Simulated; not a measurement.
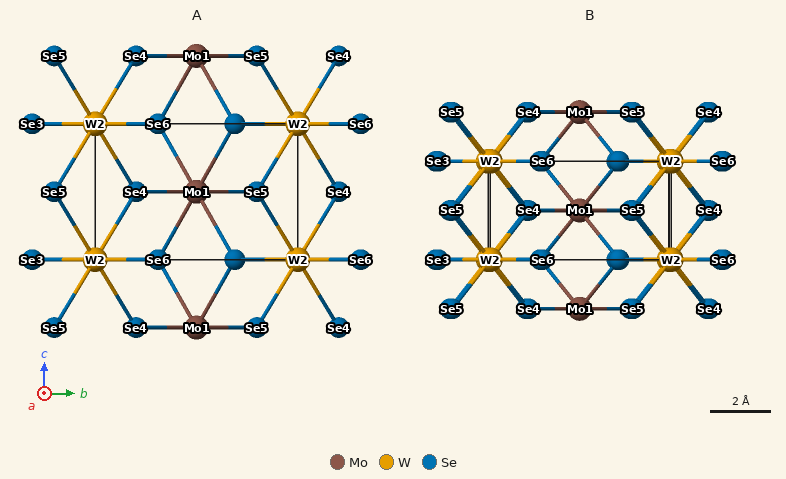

Two geometries of a crystal of MoWSe₄ (built on the AlSbO4-65 type type), drawn at one scale. One is the start of a relaxation, the other its converged end. A ball-and-stick model of the cell of the calculation, seen along the a axis.

Theory: DFT, PBEsol, plane waves, PAW. Set-up: plane-wave cutoff 420 eV; k-point mesh 4 × 4 × 4; occupations fermi dirac; smearing width 0.03 eV; no spin polarisation; cell and atoms relaxed; force threshold 0.01 eV/Å; at most 120 steps.

Which geometry has the lower energy?

Answer. Structure B is the relaxed one. The largest moves relative to the cell, 0.22 Å, are those of Se3 and Se6. Se3 goes along [1 1 0]. W and Mo stay in place. The drawn cell changes as follows: a = b 6.871 → 6.130 Å (−10.8 %), c 4.603 → 3.333 Å (−27.6 %), γ 91.4° → 90.0°; the volume changes by −42.3 %. Near-neighbour distances that change, for instance: Se3–Se3 4.603 → 3.333 Å, W2–Se4 3.040 → 2.494 Å, W2–Se3 2.983 → 2.472 Å, Mo1–Se4 2.931 → 2.480 Å. Bond angles that change, for instance: Se3–Mo1–Se3 103.4° → 83.6°, Mo1–Se3–Mo1 103.4° → 83.6°, Se3–Mo1–Se6 76.6° → 96.4°. The space group stays Cmmm (No. 65). After 9 accepted moves (10 points after the start) the energy has fallen by 1554 meV per atom. Largest force component: 1 eV/Å at the start, 0.0038 eV/Å at the end. Pressure: −18.48 GPa at the start and 0.00 GPa at the end. At 1 point the geometry stayed and the basis and grid were re-selected for the new cell (energy shift of 0.8 meV per atom at most each time). Cost: 56 s on 2 threads of AMD EPYC 7R13 Processor (Zen 3) (shared host), peak memory 0.79 GiB.
